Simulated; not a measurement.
Si$_{16}$N: geometry relaxation (part 3 of 3)

The same run, continued: Si$_{16}$N (defect cell, 17 atoms in the cell); DFT PBEsol, scalar-relativistic, plane waves, PAW, PAW set soft_1, spin-polarised; cutoff 420 eV, 2×2×2 k-mesh, Gaussian smearing of 0.02 eV, collinear spins. It belongs to a series of runs on one base structure; here: end point A relaxed.

**Output, continued**
```
--- Forces (eV/Å), atoms counted from 1 ---
  atom   1  Si    -0.00151705    -0.00286438     0.01087716
  atom   2  Si    -0.00566528     0.00956537    -0.01053105
  atom   3  Si    -0.00121856     0.00769644    -0.00001425
  atom   4  Si     0.01441277     0.02593982     0.00935277
  atom   5  Si    -0.00223356     0.00327155    -0.00508956
  atom   6  Si     0.01020359    -0.00229701     0.00607396
  atom   7  Si    -0.00551845     0.00456022    -0.00153774
  atom   8  Si     0.00307242    -0.00723413     0.01367678
  atom   9  Si     0.00028061     0.00085666     0.01095944
  atom  10  Si    -0.00990760    -0.01337954    -0.01250026
  atom  11  Si     0.00585848    -0.01523789     0.01071314
  atom  12  Si     0.00177770    -0.01392074     0.02595257
  atom  13  Si    -0.01036222     0.00042378    -0.00109059
  atom  14  Si     0.00682377    -0.00465724    -0.00373402
  atom  15  Si    -0.00649414     0.02053145    -0.01507056
  atom  16  Si    -0.01850238     0.01084702    -0.02087379
  atom  17  N      0.01899348    -0.02409987    -0.01716254
  max |Σ_I F_I| component: 3.57e-6 eV/Å
--- Band table (eV; the first three rows and the last of 16) ---
  k-point 0 ↑: bands = ["-10.0352", "-5.3133", "-3.6781", "-3.3502", "-3.3196", "-2.7291", "-2.3537", "-1.8698", "-1.5602", "-1.4522", "-1.4223", "-1.0298", "-0.8203", "-0.7873", "-0.6614", "1.3643", "1.6465", "2.3439", "2.7829", "3.5070", "3.5430", "3.6185", "4.0165", "4.1994", "4.4997", "4.9807", "5.1138", "5.2076", "5.2636", "5.2695", "5.3563", "5.8062", "6.1407", "6.2142", "6.3080", "6.6758", "7.0383", "7.1785", "7.2201", "7.4882", "7.6852", "7.6958", "8.1742", "8.4521", "8.7209", "8.9063", "9.1888", "9.2412", "9.4229", "9.5423", "9.6155", "9.6940"]
  k-point 1 ↑: bands = ["-10.0295", "-4.8785", "-4.3460", "-3.5926", "-3.1972", "-2.8930", "-2.8709", "-2.7551", "-1.8288", "-1.0933", "-0.5837", "-0.1064", "-0.0632", "0.0797", "1.0333", "1.5323", "2.0097", "2.3298", "2.4844", "2.5731", "2.7496", "2.8601", "2.9712", "3.2234", "3.5918", "4.0408", "4.1332", "4.1782", "4.2481", "4.9513", "5.3855", "5.5476", "5.5996", "5.8387", "6.3144", "7.5311", "7.5846", "7.7755", "7.8860", "8.0753", "8.2676", "9.0356", "9.2854", "9.7693", "9.9523", "10.0917", "10.2692", "10.4713", "10.7608", "10.8467", "10.8930", "11.2888"]
  k-point 2 ↑: bands = ["-10.0288", "-4.9214", "-4.3134", "-3.6147", "-3.1360", "-2.9479", "-2.8822", "-2.7423", "-1.6135", "-1.1616", "-0.6381", "-0.1146", "-0.0360", "0.1206", "0.6129", "1.6211", "2.1431", "2.3414", "2.4881", "2.6941", "2.7542", "2.7809", "2.8110", "3.1261", "3.9345", "4.0012", "4.1300", "4.2124", "4.2742", "5.0667", "5.3156", "5.4561", "5.5575", "5.7515", "6.5289", "7.4105", "7.7460", "7.7943", "7.9371", "8.1094", "8.2827", "8.7819", "9.3460", "9.6751", "9.7029", "10.1791", "10.4615", "10.5967", "10.7073", "10.8549", "10.9408", "11.0574"]
  k-point 7 ↓: bands = ["-10.0272", "-4.9914", "-4.4385", "-3.1668", "-3.1322", "-2.9721", "-2.9051", "-2.8127", "-1.6041", "-1.1896", "-0.4341", "-0.1120", "-0.0081", "0.0153", "0.2058", "1.3767", "1.7663", "2.1626", "2.4523", "2.6893", "2.7816", "2.8340", "3.3026", "3.4198", "3.8586", "4.0521", "4.2242", "4.3045", "4.7152", "4.9673", "5.2001", "5.4793", "5.7425", "6.0013", "6.5996", "7.4304", "7.6784", "7.8567", "7.9183", "8.0415", "8.2554", "8.6238", "9.0406", "9.4763", "9.6292", "9.8827", "10.1539", "10.2511", "10.5630", "10.8380", "10.9809", "11.0092"]
--- Relaxed structure (18 steps of the walk, 17 accepted, 0 SCFs on fresh bases) ---
  F+E_penalty+E_count = -10319.93032630 eV   max|allowed force component| = 2.595e-2 eV/Å
  atoms:
    - { symbol: Si, position: [0.011387305713597883, -0.014166093408561394, -0.011413643526915832] }
    - { symbol: Si, position: [0.10791613570159435, 0.12244818979943405, 0.12921100312843758] }
    - { symbol: Si, position: [-0.01560426418371939, -0.03428391847179095, 0.5001867971036552] }
    - { symbol: Si, position: [0.15360991276263414, 0.08196622754375839, 0.6150538030763125] }
    - { symbol: Si, position: [0.0010983106876986948, 0.4963565321091007, -0.006015770821418326] }
    - { symbol: Si, position: [0.13288276041840671, 0.610077453671505, 0.12253067876029017] }
    - { symbol: Si, position: [0.016386351174708824, 0.4583367178470616, 0.49631520582035965] }
    - { symbol: Si, position: [0.1293127488220882, 0.5951456199213898, 0.6216949819821223] }
    - { symbol: Si, position: [0.4773076561270446, 0.017362766384375672, 0.03607639054563719] }
    - { symbol: Si, position: [0.6391689716676849, 0.12351093885802339, 0.13516311460827474] }
    - { symbol: Si, position: [0.5460900525062772, -0.0399734776222741, 0.5003677979895004] }
    - { symbol: Si, position: [0.6235444372196608, 0.18008072370032535, 0.674880894260609] }
    - { symbol: Si, position: [0.5067642023773444, 0.49766613949050403, -0.011128980413783407] }
    - { symbol: Si, position: [0.6283394858877482, 0.6469331391848099, 0.09163287495565475] }
    - { symbol: Si, position: [0.49412867847438857, 0.51942427951179, 0.46529270597949657] }
    - { symbol: Si, position: [0.6415790363103864, 0.5900099179178184, 0.6150121280720564] }
    - { symbol: N, position: [0.7115501183324567, 0.9694830435627307, 0.5912255184797112] }
```

**Trajectory as extended XYZ (Å, eV, eV/Å), 6 of the 18 frames kept, from step=1 to step=18**
```
17
Lattice="0.0000 5.4300 5.4300 5.4300 0.0000 5.4300 5.4300 5.4300 0.0000" Properties=species:S:1:pos:R:3:forces:R:3 step=1 energy=-10318.45568
Si    0.0000    0.0000    0.0000    0.0872   0.0805  -0.0805
Si    1.3575    1.3575    1.3575    0.0647   0.0692   0.0580
Si    2.7150    2.7150    0.0000   -0.4297  -0.3632  -0.4576
Si    4.0725    4.0725    1.3575    0.1688   0.0666  -0.0828
Si    2.7150    0.0000    2.7150   -0.0579   0.0521   0.0567
Si    4.0725    1.3575    4.0725   -0.0444   0.0584  -0.0584
Si    5.4300    2.7150    2.7150    0.3693  -0.2591   0.2689
Si    6.7875    4.0725    4.0725    0.3029  -0.4025  -0.3521
Si    0.0000    2.7150    2.7150    0.0799  -0.0700   0.0712
Si    1.3575    4.0725    4.0725    0.0673  -0.0630  -0.0717
Si    2.7150    5.4300    2.7150   -0.4552   0.4764   0.3975
Si    4.0725    6.7875    4.0725   -0.5016   0.5051  -0.4916
Si    2.7150    2.7150    5.4300   -0.0602  -0.0578  -0.0551
Si    4.0725    4.0725    6.7875   -0.0851  -0.0892   0.0873
Si    5.4300    5.4300    5.4300   -0.0544  -0.1547   0.1354
Si    6.7875    6.7875    6.7875    0.3251   0.3870   0.4202
N     7.5285    7.4475    8.8283    0.2234  -0.2358   0.1548
17
Lattice="0.0000 5.4300 5.4300 5.4300 0.0000 5.4300 5.4300 5.4300 0.0000" Properties=species:S:1:pos:R:3:forces:R:3 step=4 energy=-10318.68771
Si   -0.0417   -0.0269    0.0251   -0.0206  -0.0150   0.0092
Si    1.3459    1.3260    1.3580   -0.0096  -0.0307   0.0163
Si    2.6450    2.6534   -0.0474   -0.0468   0.1160   0.0397
Si    4.0084    4.0488    1.3790    0.0205  -0.1178   0.1124
Si    2.7270   -0.0047    2.7025   -0.0149  -0.0125  -0.0382
Si    4.0589    1.3464    4.0843    0.0692  -0.0338   0.0565
Si    5.4216    2.6975    2.7394   -0.4352   0.2905  -0.3174
Si    6.8138    4.0335    4.0190   -0.2036   0.3019   0.1928
Si    0.0345    2.7492    2.6754    0.0306   0.0349  -0.0295
Si    1.3417    4.0592    4.1094   -0.0178  -0.0124   0.0331
Si    2.6431    5.4621    2.7867   -0.0870  -0.0080  -0.0758
Si    4.0667    6.8695    3.9883   -0.0577   0.0855  -0.0456
Si    2.7309    2.7259    5.4408   -0.0133   0.0177  -0.0126
Si    4.1104    4.1123    6.7519    0.0436   0.0266  -0.0204
Si    5.4692    5.4805    5.3896    0.0816  -0.0253  -0.0114
Si    6.8241    6.8492    6.8433   -0.1828  -0.1034  -0.2036
N     7.6291    7.3655    8.8831    0.8438  -0.5142   0.2944
17
Lattice="0.0000 5.4300 5.4300 5.4300 0.0000 5.4300 5.4300 5.4300 0.0000" Properties=species:S:1:pos:R:3:forces:R:3 step=8 energy=-10319.68284
Si   -0.1417   -0.0519    0.0816   -0.0015  -0.0065   0.0072
Si    1.3691    1.2761    1.2941   -0.0284   0.1694  -0.0017
Si    2.5485    2.6230   -0.1870   -0.0971   0.0177  -0.1147
Si    3.8265    4.1076    1.4220    0.0113   0.0775   0.0440
Si    2.7236   -0.0067    2.7057   -0.0730   0.0093   0.0402
Si    4.0385    1.3466    4.0927    0.0728   0.0369  -0.0234
Si    5.2776    2.7764    2.6991    0.0249   0.0401  -0.0152
Si    6.7143    4.1045    3.9935    0.0636  -0.1242   0.1305
Si    0.2231    2.9097    2.4971    0.0598   0.0007  -0.0299
Si    1.3008    4.0538    4.2139   -0.0034   0.0002  -0.0916
Si    2.4381    5.5498    2.8765   -0.2379  -0.5211  -0.4324
Si    4.5031    6.9805    3.9012    0.1123  -0.1443   0.2538
Si    2.6955    2.6682    5.4846   -0.1120  -0.0330  -0.0388
Si    4.0534    4.1247    6.7137   -0.0388  -0.0474   0.0551
Si    5.4190    5.4486    5.3560    0.0265   0.1446  -0.0609
Si    6.6273    6.8397    6.7767   -0.0301  -0.2121   0.0263
N     8.2121    6.9970    9.2070    0.2510   0.5923   0.2515
17
Lattice="0.0000 5.4300 5.4300 5.4300 0.0000 5.4300 5.4300 5.4300 0.0000" Properties=species:S:1:pos:R:3:forces:R:3 step=11 energy=-10319.81985
Si   -0.1624   -0.0136    0.0128    0.0528  -0.0708  -0.0324
Si    1.3407    1.2746    1.2676   -0.0354   0.0896   0.0296
Si    2.5034    2.6268   -0.2020   -0.0920  -0.0592   0.0328
Si    3.8052    4.1164    1.3074    0.0925   0.0488   0.0806
Si    2.6526   -0.0151    2.7211   -0.0576  -0.0314   0.0156
Si    3.9925    1.3713    4.0469    0.0306   0.0481  -0.0065
Si    5.2196    2.7954    2.6432    0.0499  -0.0369  -0.0700
Si    6.6359    4.0869    4.0021   -0.0669   0.0272  -0.0100
Si    0.2430    2.8819    2.5254    0.0220   0.0122   0.0663
Si    1.3287    4.1606    4.1325   -0.0423  -0.0195  -0.0525
Si    2.5109    5.6494    2.8219   -0.1802   0.0347  -0.1172
Si    4.7007    6.9096    4.0476    0.0187  -0.0342   0.1244
Si    2.6266    2.6889    5.4185   -0.0428  -0.0001   0.0367
Si    3.9704    4.0157    6.8093    0.0263   0.0086  -0.0033
Si    5.4114    5.3187    5.5208    0.0454   0.0980   0.0158
Si    6.6173    6.8547    6.7682    0.0066  -0.1195   0.0719
N     8.4321    7.0252    9.2849    0.1725   0.0043  -0.1817
17
Lattice="0.0000 5.4300 5.4300 5.4300 0.0000 5.4300 5.4300 5.4300 0.0000" Properties=species:S:1:pos:R:3:forces:R:3 step=15 energy=-10319.91166
Si   -0.1203    0.0025   -0.0096   -0.0171  -0.0543   0.0067
Si    1.3761    1.2950    1.2594   -0.0055  -0.0331  -0.0585
Si    2.5142    2.6250   -0.2894    0.1290  -0.0367   0.0880
Si    3.7891    4.1749    1.2689   -0.0445  -0.0262  -0.0558
Si    2.6495   -0.0387    2.7122    0.0090   0.0341  -0.0011
Si    3.9717    1.3670    4.0468    0.0181   0.0228   0.0063
Si    5.1573    2.7807    2.5866   -0.0034   0.0343   0.0232
Si    6.5891    4.0700    3.9443   -0.0521   0.0117  -0.0506
Si    0.2903    2.8245    2.6397    0.0066  -0.0235   0.0850
Si    1.4079    4.1819    4.1413    0.0051   0.1024   0.0066
Si    2.4880    5.6782    2.7538    0.1623   0.0279   0.1011
Si    4.6912    7.0628    4.3381   -0.1651   0.0242  -0.0905
Si    2.6347    2.6722    5.4673    0.0060   0.0134  -0.0809
Si    3.9997    3.9308    6.9010   -0.0092   0.0087   0.0050
Si    5.3488    5.2342    5.5041    0.0625  -0.0748   0.0545
Si    6.5346    6.8312    6.7157   -0.0149  -0.0355  -0.0156
N     8.5065    7.0554    9.1482   -0.0868   0.0046  -0.0235
17
Lattice="0.0000 5.4300 5.4300 5.4300 0.0000 5.4300 5.4300 5.4300 0.0000" Properties=species:S:1:pos:R:3:forces:R:3 step=18 energy=-10319.93033
Si   -0.1389   -0.0001   -0.0151   -0.0015  -0.0029   0.0109
Si    1.3665    1.2876    1.2509   -0.0057   0.0096  -0.0105
Si    2.5299    2.6313   -0.2709   -0.0012   0.0077   0.0000
Si    3.7848    4.1738    1.2792    0.0144   0.0259   0.0094
Si    2.6625   -0.0267    2.7012   -0.0022   0.0033  -0.0051
Si    3.9781    1.3869    4.0343    0.0102  -0.0023   0.0061
Si    5.1838    2.7840    2.5777   -0.0055   0.0046  -0.0015
Si    6.6074    4.0780    3.9338    0.0031  -0.0072   0.0137
Si    0.2902    2.7877    2.6861    0.0003   0.0009   0.0110
Si    1.4046    4.2046    4.1414   -0.0099  -0.0134  -0.0125
Si    2.4999    5.6823    2.7482    0.0059  -0.0152   0.0107
Si    4.6424    7.0504    4.3637    0.0018  -0.0139   0.0260
Si    2.6419    2.6913    5.4541   -0.0104   0.0004  -0.0011
Si    4.0104    3.9095    6.9247    0.0068  -0.0047  -0.0037
Si    5.3470    5.2097    5.5036   -0.0065   0.0205  -0.0151
Si    6.5433    6.8233    6.6875   -0.0185   0.0108  -0.0209
N     8.4746    7.0741    9.1280    0.0190  -0.0241  -0.0172
```

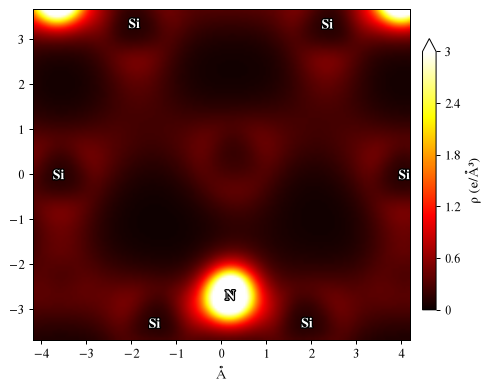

**Figure 1.** Valence electron density on the (010) plane of the calculation cell. Si–N (1.84 Å): the density is about 0.84 e/Å³ at the midpoint. Away from the nuclei the density in this plane falls to 0.02 e/Å³ at its lowest. In a PAW calculation such maps are meaningful between the atoms, not at the nuclei.

The run was set up as follows.

**Input file**
```yaml
crystal:
  lattice:
    - [0.0, 5.43, 5.43]
    - [5.43, 0.0, 5.43]
    - [5.43, 5.43, 0.0]
  atoms:
    - { symbol: Si, position: [0.0, 0.0, 0.0] }
    - { symbol: Si, position: [0.125, 0.125, 0.125] }
    - { symbol: Si, position: [0.0, 0.0, 0.5] }
    - { symbol: Si, position: [0.125, 0.125, 0.625] }
    - { symbol: Si, position: [0.0, 0.5, 0.0] }
    - { symbol: Si, position: [0.125, 0.625, 0.125] }
    - { symbol: Si, position: [0.0, 0.5, 0.5] }
    - { symbol: Si, position: [0.125, 0.625, 0.625] }
    - { symbol: Si, position: [0.5, 0.0, 0.0] }
    - { symbol: Si, position: [0.625, 0.125, 0.125] }
    - { symbol: Si, position: [0.5, 0.0, 0.5] }
    - { symbol: Si, position: [0.625, 0.125, 0.625] }
    - { symbol: Si, position: [0.5, 0.5, 0.0] }
    - { symbol: Si, position: [0.625, 0.625, 0.125] }
    - { symbol: Si, position: [0.5, 0.5, 0.5] }
    - { symbol: Si, position: [0.625, 0.625, 0.625] }
    - { symbol: "N", position: [0.8054619, 0.8203782, 0.5660855], spin: 1.0 }
magnetization:
  spin_polarized: true
basis:
  ecutwfc: 420.0
kpoints:
  mp_grid: { grid: [2, 2, 2] }
hamiltonian:
  xc: pbesol
  pseudopotentials: { kind: paw, paw: { folder: soft_1 } }
scf:
  occupations: { method: gaussian, width: 0.02 }
  lower_state_search: "off"
relax:
  f_tol: 0.03
  max_steps: 60
  adjacent_minimum: "off"
output:
  write_density: true
  write_potential: true
  elf: true
  volumetric_format: npy
```

Command:
```bash
dft run input.yaml --threads 2 --pin off --max-ram 5120MiB --backend cpu --events-out ev --progress --plain --runs-dir out
```

**Results in brief**

```tsv
quantity	value
outcome	converged
electrons treated	69
free energy	−10319.9303 eV
Fermi energy	6.564 eV
net moment of the cell	0.00 μB
integrated absolute moment	0.00 μB
final volume	320.21 Å³
largest force (length of the vector) at the end	0.035 eV/Å
hardware	2 threads of Arm Neoverse V1, 24 GiB of memory available, shared host
wall time	4.2 min (CPU time 8.3 min)
peak memory	0.7 GiB
```

**Notes**

The electronic state found may not be the lowest one. Notes on the run: a screening estimate came out negative during mixing; the PAW datasets were made with another functional; starting moments were lost or changed. The k-point mesh may be coarse for a cell of this size, so the results may not be converged.
